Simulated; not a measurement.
**AlGa3N4: geometry relaxation (part 1 of 2)**

System: AlGa3N4 (I4/mmm, 8 atoms in the cell).
Method: DFT, PBE, plane waves, PAW, Ueff = -5 eV on Al p, no spin polarisation.

The structure was made by a generator, so it may or may not be a known phase. Some settings of this run were made unusual or wrong on purpose.

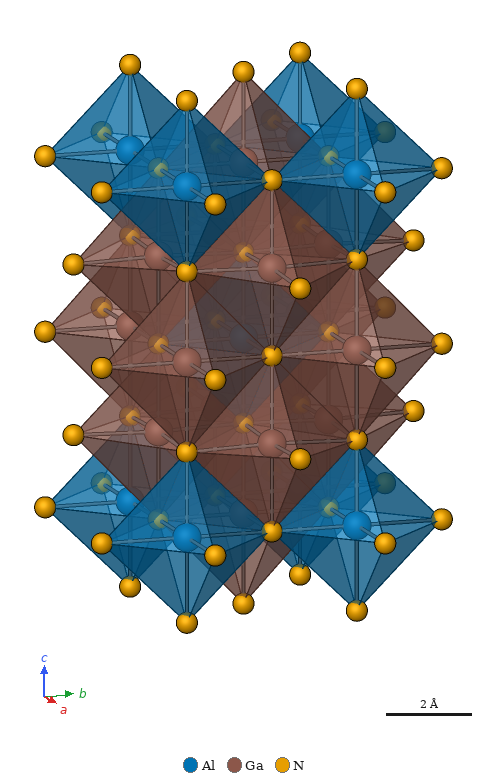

The structure as given in the input (polyhedral view of the cell 2 times as large as that of the calculation, set on its symmetry axes, seen slightly off an axis; polyhedra are completed across the faces of the cell).

Outcome

- outcome: converged
- space group (tolerance 0.01 Å): I4/mmm (139)
- electrons treated: 62
- free energy: −13427.3928 eV
- Fermi energy: 12.537 eV
- gap on the k-point mesh: 0.76 eV
- pressure: −0.01 GPa
- final volume: 75.27 Å³
- largest force (length of the vector) at the end: 0.001 eV/Å
- final cell: a = 5.179 Å, b = 5.179 Å, c = 5.179 Å, α = 131.95°, β = 131.95°, γ = 70.30°
- hardware: 1 thread of AMD EPYC (Zen 5), 24 GiB of memory available, shared host
- wall time: 47 s
- peak memory: 0.81 GiB

Diagnosis

A setting was made wrong on purpose: an enormous or negative U (`hamiltonian.hubbard`). Such a U lies far outside the physical range. The program still converged; that alone doesn't make its numbers results for the intended system.

The input
```yaml
crystal:
  lattice:
    - [-2.1093503347, 2.1093503347, 4.2301088189]
    - [2.1093503347, -2.1093503347, 4.2301088189]
    - [2.1093503347, 2.1093503347, -4.2301088189]
  atoms:
    - { symbol: Al, position: [0.0, 0.0, 0.0] }
    - { symbol: Ga, position: [0.25, 0.75, 0.5] }
    - { symbol: Ga, position: [0.75, 0.25, 0.5] }
    - { symbol: Ga, position: [0.5, 0.5, 0.0] }
    - { symbol: "N", position: [0.5, 0.0, 0.5] }
    - { symbol: "N", position: [0.0, 0.5, 0.5] }
    - { symbol: "N", position: [0.243035419, 0.243035419, 0.0] }
    - { symbol: "N", position: [0.756964581, 0.756964581, 0.0] }
basis:
  ecutwfc: 420
kpoints:
  mp_grid: { grid: [10, 10, 10] }
hamiltonian:
  xc: pbe
  hubbard: { sites: [{ species: Al, l: p, u_eff: -5.0 }] }
scf:
  occupations: { method: gaussian, width: 0.02 }
  max_iter: 60
output:
  forces: true
  eigenvalues: true
  stress: true
relax:
  adjacent_minimum: "off"
  f_tol: 0.01
  max_steps: 80
  cell: { stress_tol: 0.05 }
```

Run as:
```bash
dft run input.yaml --threads 1 --pin off --max-ram 2560MiB --backend cpu --events-out ev --progress --plain --runs-dir out
```

Output
```
The last accepted step is kept in [file] (removed where the run ends without a failure and the disk answers)
Al: projections on atomic orbitals take those of the free atom [Ne] 3s2 3p1, of charge +0.00 (hamiltonian.pseudopotentials.projection_atoms); the dataset's partial waves leave at most 3.3e-8 of an orbital's norm unspanned inside its sphere
Ga: projections on atomic orbitals take those of the free atom [Ar] 3d10 4s2 4p1, of charge +0.00 (hamiltonian.pseudopotentials.projection_atoms); the dataset's partial waves leave at most 1.1e-6 of an orbital's norm unspanned inside its sphere
N: projections on atomic orbitals take those of the free atom [He] 2s2 2p3, of charge +0.00 (hamiltonian.pseudopotentials.projection_atoms); the dataset's partial waves leave at most 9.3e-9 of an orbital's norm unspanned inside its sphere
Engine: dft, x86_64-unknown-linux-gnu
Pseudopotentials: kind: paw
Pseudopotential: Al, paw, valence charge 3, recommended cutoff 420 eV (normal), Al.paw
Pseudopotential: Ga, paw, valence charge 13, recommended cutoff 420 eV (normal), Ga.paw
Pseudopotential: N, paw, valence charge 5, recommended cutoff 420 eV (normal), N.paw
Functional definition: PBE
  parameter kappa = 0.804
  parameter beta = 0.06672455060314922
  exchange = pbe_x(kappa = kappa, mu = beta*pi^2/3)
  correlation = pbe_c(beta = beta)
Crystal: 8 atoms, lattice volume = 75.285 Å³
Basis set: ecut = 420 eV, 1459 PW (Γ), exchange–correlation on 72×72×72 points (8 copies of the dense FFT grid, shifted against one another)
Bands: 39, of which v1, the nominal top of the filled ones, is band 31 counted from 1 (30 counted from 0)
Symmetry: 16 space group operations
Space group: I4/mmm (ITA 139), of the structure as read, at distance tolerance 4.2e-5 Å
k-points: 102 of 1000
Non-local potential: Al, projectors of the file, l = 0: 2, l = 1: 2, l = 2: 1
Non-local potential: Ga, projectors of the file, l = 0: 2, l = 1: 2, l = 2: 3, l = 3: 1
Non-local potential: N, projectors of the file, l = 0: 2, l = 1: 2, l = 2: 1
PAW form: soft (Blöchl's): semilocal exchange-correlation on the pseudo side does not see the compensation charge
PAW one-centre angular grid: Al, 110 points (default); XC on 64 Gauss nodes
PAW one-centre angular grid: Ga, 590 points (default); XC on 64 Gauss nodes
PAW one-centre angular grid: N, 110 points (default); XC on 64 Gauss nodes
Initial density: superposition of atomic densities (chi_scale 0.1, normalization cell, long waves of neutral atoms under a Hubbard term (reshape's long-wave potential 0.02 eV rms, cloud 1.93 Å wide))
Initial wavefunctions: pseudopotential atomic-orbital guess
Functional: x = pbe(κ = 0.804, μ = 0.2195149727645171), c = pbe(β = 0.06672455060314922)
SCF iter   1: F=—  HF=-13429.618355 eV  |F-HF|=—  |Δ(HF+E_count)|=         —  Δρ=1.10e-1  dr2=7.33e0  ethr=3.10e-3  ⟨swp⟩=6.7  Hψ=14339  notcnv=0
preconditioner: auto → Resta (q_TF=auto, 2.641 Å⁻¹)  ε∞=5.0  [insulator: Δε(μ)=2.102 eV  Ē_g=16.868 eV  σ=0.020 eV  W_gap=1.00  n_scr=22 (ndim 8)  ℏωp=33.7 eV  f_vac=0.000  D(μ)=0.00/eV (n_scr^D=0)  ε∞_Penn≈5.0]
SCF iter   2: F=—  HF=-13427.601115 eV  |F-HF|=—  |Δ(HF+E_count)|=    2.02e0  Δρ=4.57e-2  dr2=7.14e-1  ethr=3.10e-3  ⟨swp⟩=2.2  Hψ=8335  notcnv=0  defer=329
SCF iter   3: F=—  HF=-13427.409121 eV  |F-HF|=—  |Δ(HF+E_count)|=   1.92e-1  Δρ=1.72e-2  dr2=1.14e-1  ethr=1.15e-3  ⟨swp⟩=2.0  Hψ=4134  notcnv=0  defer=329
SCF iter   4: F=—  HF=-13427.393515 eV  |F-HF|=—  |Δ(HF+E_count)|=   1.56e-2  Δρ=2.57e-3  dr2=3.68e-3  ethr=1.84e-4  ⟨swp⟩=2.4  Hψ=6025  notcnv=0  defer=329
SCF iter   5: F=—  HF=-13427.392634 eV  |F-HF|=—  |Δ(HF+E_count)|=   8.81e-4  Δρ=1.60e-3  dr2=9.58e-4  ethr=5.93e-6  ⟨swp⟩=2.0  Hψ=7248  notcnv=0  defer=329
SCF iter   6: F=—  HF=-13427.392469 eV  |F-HF|=—  |Δ(HF+E_count)|=   1.65e-4  Δρ=4.95e-4  dr2=1.25e-4  ethr=1.54e-6  ⟨swp⟩=2.0  Hψ=5577  notcnv=0  defer=329
SCF iter   7: F=—  HF=-13427.392460 eV  |F-HF|=—  |Δ(HF+E_count)|=   8.54e-6  Δρ=8.51e-5  dr2=3.48e-6  ethr=2.01e-7  ⟨swp⟩=2.1  Hψ=6673  notcnv=0  defer=329
SCF iter   8: F=—  HF=-13427.392462 eV  |F-HF|=—  |Δ(HF+E_count)|=   1.48e-6  Δρ=2.87e-5  dr2=6.09e-7  ethr=5.62e-9  ⟨swp⟩=2.0  Hψ=7103  notcnv=0  defer=329
SCF iter   9: F=-13427.392462 eV  HF=-13427.392462 eV  |F-HF|=5.46e-9  |Δ(HF+E_count)|=   1.09e-7  Δρ=4.60e-6  dr2=1.02e-8  ethr=1.61e-10  ⟨swp⟩=9.8  Hψ=18893  notcnv=0
SCF 1 converged in 9 iterations: F = -13427.392462 eV  dr2 = 1.02e-8
  greatest PAW one-centre occupation: 0.997 electrons in one spin orbital (limit 2), on the Ga atom at site 2 (counted from 0), in its partial waves of l = 2
relax step   1: F+E_penalty+E_count = -13427.39246162 eV  Δ(F+E_penalty+E_count) = +0.000e0 eV  max|allowed force component| = 6.165e-2 eV/Å  Δτ_max = 0.0000 Å  P = -0.063 GPa  Ω = 75.285 Å³  (9 SCF iters, dr2 threshold 1.00e-7 eV, accepted)
Crystal: 8 atoms, lattice volume = 75.277 Å³
Initial density: handed on by an earlier stage of this run
Initial wavefunctions: those handed on with the density
iter 1 solved again at ethr=5.02e-8 eV; its pass at ethr=3.10e-3 eV (dr2=3.11e-5 eV) is discarded
SCF iter   1: F=—  HF=-13427.392718 eV  |F-HF|=—  |Δ(HF+E_count)|=         —  Δρ=1.65e-4  dr2=3.18e-5  ethr=5.02e-8  ⟨swp⟩=2.0  Hψ=15212  notcnv=0
preconditioner: auto → Resta (q_TF=auto, 2.641 Å⁻¹)  ε∞=5.1  [insulator: Δε(μ)=0.767 eV  Ē_g=16.675 eV  σ=0.020 eV  W_gap=1.00  n_scr=22 (ndim 8)  ℏωp=33.7 eV  f_vac=0.000  D(μ)=0.00/eV (n_scr^D=0)  ε∞_Penn≈5.1]
SCF iter   2: F=—  HF=-13427.392710 eV  |F-HF|=—  |Δ(HF+E_count)|=   8.02e-6  Δρ=9.29e-5  dr2=9.63e-6  ethr=5.02e-8  ⟨swp⟩=1.3  Hψ=4019  notcnv=0
SCF iter   3: F=—  HF=-13427.392706 eV  |F-HF|=—  |Δ(HF+E_count)|=   3.09e-6  Δρ=2.89e-5  dr2=5.53e-7  ethr=1.55e-8  ⟨swp⟩=2.0  Hψ=5323  notcnv=0
SCF iter   4: F=-13427.392706 eV  HF=-13427.392706 eV  |F-HF|=1.04e-8  |Δ(HF+E_count)|=   2.31e-7  Δρ=7.32e-6  dr2=2.25e-8  ethr=3.83e-10  ⟨swp⟩=5.9  Hψ=16577  notcnv=0
SCF 2 converged in 4 iterations: F = -13427.392706 eV  dr2 = 2.25e-8
relax step   2: F+E_penalty+E_count = -13427.39270621 eV  Δ(F+E_penalty+E_count) = -2.446e-4 eV  max|allowed force component| = 4.031e-2 eV/Å  Δτ_max = 0.0019 Å  P = -0.033 GPa  Ω = 75.277 Å³  energy of the carried Pulay correction = +2.930e-5 eV  (4 SCF iters, dr2 threshold 2.38e-7 eV, accepted)
Crystal: 8 atoms, lattice volume = 75.282 Å³
iter 1 solved again at ethr=1.96e-7 eV; its pass at ethr=3.10e-3 eV (dr2=1.22e-4 eV) is discarded
SCF iter   1: F=—  HF=-13427.392919 eV  |F-HF|=—  |Δ(HF+E_count)|=         —  Δρ=3.30e-4  dr2=1.25e-4  ethr=1.96e-7  ⟨swp⟩=3.3  Hψ=17764  notcnv=0
preconditioner: auto → Resta (q_TF=auto, 2.641 Å⁻¹)  ε∞=5.1  [insulator: Δε(μ)=0.763 eV  Ē_g=16.674 eV  σ=0.020 eV  W_gap=1.00  n_scr=22 (ndim 8)  ℏωp=33.7 eV  f_vac=0.000  D(μ)=0.00/eV (n_scr^D=0)  ε∞_Penn≈5.1]
SCF iter   2: F=—  HF=-13427.392889 eV  |F-HF|=—  |Δ(HF+E_count)|=   3.04e-5  Δρ=1.87e-4  dr2=3.80e-5  ethr=1.96e-7  ⟨swp⟩=1.4  Hψ=4056  notcnv=0
SCF iter   3: F=—  HF=-13427.392876 eV  |F-HF|=—  |Δ(HF+E_count)|=   1.26e-5  Δρ=5.69e-5  dr2=2.18e-6  ethr=6.13e-8  ⟨swp⟩=2.0  Hψ=6552  notcnv=0
SCF iter   4: F=-13427.392875 eV  HF=-13427.392875 eV  |F-HF|=3.49e-8  |Δ(HF+E_count)|=   1.01e-6  Δρ=1.41e-5  dr2=9.68e-8  ethr=1.64e-10  ⟨swp⟩=4.2  Hψ=19475  notcnv=0
SCF 3 converged in 4 iterations: F = -13427.392875 eV  dr2 = 9.68e-8
relax step   3: F+E_penalty+E_count = -13427.39287508 eV  Δ(F+E_penalty+E_count) = -1.689e-4 eV  max|allowed force component| = 1.059e-3 eV/Å  Δτ_max = 0.0040 Å  P = -0.032 GPa  Ω = 75.282 Å³  energy of the carried Pulay correction = +1.003e-5 eV  (4 SCF iters, dr2 threshold 1.02e-7 eV, accepted)
Initial wavefunctions: pseudopotential atomic-orbital guess (no wavefunctions were taken with the density)
iter 1 solved again at ethr=2.14e-8 eV; its pass at ethr=3.10e-3 eV (dr2=1.32e-5 eV) is discarded
SCF iter   1: F=—  HF=-13427.392798 eV  |F-HF|=—  |Δ(HF+E_count)|=         —  Δρ=1.36e-4  dr2=3.85e-7  ethr=2.14e-8  ⟨swp⟩=3.1  Hψ=26851  notcnv=0
preconditioner: auto → Resta (q_TF=auto, 2.641 Å⁻¹)  ε∞=5.1  [insulator: Δε(μ)=0.763 eV  Ē_g=16.675 eV  σ=0.020 eV  W_gap=1.00  n_scr=22 (ndim 8)  ℏωp=33.7 eV  f_vac=0.000  D(μ)=0.00/eV (n_scr^D=0)  ε∞_Penn≈5.1]
SCF iter   2: F=—  HF=-13427.392842 eV  |F-HF|=—  |Δ(HF+E_count)|=   4.36e-5  Δρ=6.91e-5  dr2=1.14e-7  ethr=6.21e-10  ⟨swp⟩=1.0  Hψ=3981  notcnv=0
SCF iter   3: F=—  HF=-13427.392857 eV  |F-HF|=—  |Δ(HF+E_count)|=   1.54e-5  Δρ=3.32e-6  dr2=5.20e-9  ethr=1.84e-10  ⟨swp⟩=2.1  Hψ=6567  notcnv=0
SCF iter   4: F=—  HF=-13427.392857 eV  |F-HF|=—  |Δ(HF+E_count)|=   1.04e-8  Δρ=1.98e-6  dr2=8.88e-10  ethr=8.39e-12  ⟨swp⟩=2.0  Hψ=7048  notcnv=0
SCF iter   5: F=-13427.392857 eV  HF=-13427.392857 eV  |F-HF|=4.91e-11  |Δ(HF+E_count)|=   9.26e-9  Δρ=3.06e-7  dr2=4.89e-11  ethr=1.00e-12  ⟨swp⟩=3.1  Hψ=15857  notcnv=0
SCF 4 converged in 5 iterations: F = -13427.392857 eV  dr2 = 4.89e-11
relax step   4: F+E_penalty+E_count = -13427.39285698 eV  Δ(F+E_penalty+E_count) = +1.811e-5 eV  max|allowed force component| = 1.086e-3 eV/Å  Δτ_max = 0.0000 Å  P = -0.033 GPa  Ω = 75.282 Å³  stress off target by 5.07e-2 GPa  SCF on the basis re-selected at this cell (its energy is not comparable with the rows above)  (5 SCF iters)
basis re-selected at this cell: Δ(F+E_penalty+E_count) = +1.811e-5 eV, ΔP = -0.001 GPa vs the last step (what re-selecting the basis moved, of the pressure what is left beyond the Pulay correction that the steps carried, after the strain that the cell walked since its last selection, with what the two solves' SCF thresholds leave and, on support functions, any second-order correction that the steps lacked; it is no measure of the basis error at this ecutwfc). This SCF's stress stands 5.07e-2 GPa from its target on what of the cell is left free (relax.cell.stress_tol is 5.00e-2 GPa) and its largest allowed force component is 1.09e-3 eV/Å (relax.f_tol is 1.00e-2 eV/Å): not within both, so this SCF does not close the relaxation
Crystal: 8 atoms, lattice volume = 75.275 Å³
iter 1 solved again at ethr=6.87e-10 eV; its pass at ethr=3.10e-3 eV (dr2=4.26e-7 eV) is discarded
SCF iter   1: F=—  HF=-13427.392889 eV  |F-HF|=—  |Δ(HF+E_count)|=         —  Δρ=2.64e-5  dr2=4.86e-7  ethr=6.87e-10  ⟨swp⟩=2.1  Hψ=17429  notcnv=0
preconditioner: auto → Resta (q_TF=auto, 2.641 Å⁻¹)  ε∞=5.1  [insulator: Δε(μ)=0.763 eV  Ē_g=16.676 eV  σ=0.020 eV  W_gap=1.00  n_scr=22 (ndim 8)  ℏωp=33.7 eV  f_vac=0.000  D(μ)=0.00/eV (n_scr^D=0)  ε∞_Penn≈5.1]
SCF iter   2: F=—  HF=-13427.392889 eV  |F-HF|=—  |Δ(HF+E_count)|=   1.30e-7  Δρ=1.02e-5  dr2=6.27e-8  ethr=6.87e-10  ⟨swp⟩=2.0  Hψ=5201  notcnv=0
SCF iter   3: F=—  HF=-13427.392889 eV  |F-HF|=—  |Δ(HF+E_count)|=   1.62e-8  Δρ=4.20e-6  dr2=1.17e-8  ethr=1.01e-10  ⟨swp⟩=1.0  Hψ=3978  notcnv=0
SCF iter   4: F=-13427.392889 eV  HF=-13427.392889 eV  |F-HF|=5.31e-10  |Δ(HF+E_count)|=   2.76e-9  Δρ=1.04e-6  dr2=6.42e-10  ethr=1.04e-11  ⟨swp⟩=4.2  Hψ=13797  notcnv=0
SCF 5 converged in 4 iterations: F = -13427.392889 eV  dr2 = 6.42e-10
relax step   5: F+E_penalty+E_count = -13427.39288908 eV  Δ(F+E_penalty+E_count) = -3.211e-5 eV  max|allowed force component| = 5.377e-4 eV/Å  Δτ_max = 0.0000 Å  P = -0.009 GPa  Ω = 75.275 Å³  energy of the carried Pulay correction = +2.899e-5 eV  (4 SCF iters, dr2 threshold 6.42e-9 eV, accepted)
iter 1 solved again at ethr=2.19e-8 eV; its pass at ethr=3.10e-3 eV (dr2=1.36e-5 eV) is discarded
SCF iter   1: F=—  HF=-13427.392845 eV  |F-HF|=—  |Δ(HF+E_count)|=         —  Δρ=1.54e-6  dr2=7.63e-10  ethr=2.19e-8  ⟨swp⟩=3.1  Hψ=26845  notcnv=0
eigensolver tolerance schedule: the retry pair's looser diagonalisation over-reported the residual by 17818.83 of it (diagonalisation noise at 0.14 of the residual, at the tolerance the schedule requests for it); recorded, not acted on — ethr = c·dr2/N_el stays at c = 1.0e-1
SCF iter   2: F=—  HF=-13427.392845 eV  |F-HF|=—  |Δ(HF+E_count)|=   4.17e-7  Δρ=7.92e-7  dr2=1.72e-10  ethr=1.23e-12  ⟨swp⟩=2.9  Hψ=7706  notcnv=0
SCF iter   3: F=-13427.392845 eV  HF=-13427.392845 eV  |F-HF|=3.64e-11  |Δ(HF+E_count)|=  9.28e-11  Δρ=4.18e-7  dr2=4.91e-11  ethr=1.00e-12  ⟨swp⟩=5.3  Hψ=14774  notcnv=0
SCF 6 converged in 3 iterations: F = -13427.392845 eV  dr2 = 4.91e-11
relax step   6: F+E_penalty+E_count = -13427.39284531 eV  Δ(F+E_penalty+E_count) = +4.377e-5 eV  max|allowed force component| = 5.400e-4 eV/Å  Δτ_max = 0.0000 Å  P = -0.009 GPa  Ω = 75.275 Å³  stress off target by 1.65e-2 GPa  SCF on the basis re-selected at this cell (its energy is not comparable with the rows above)  (3 SCF iters)
```
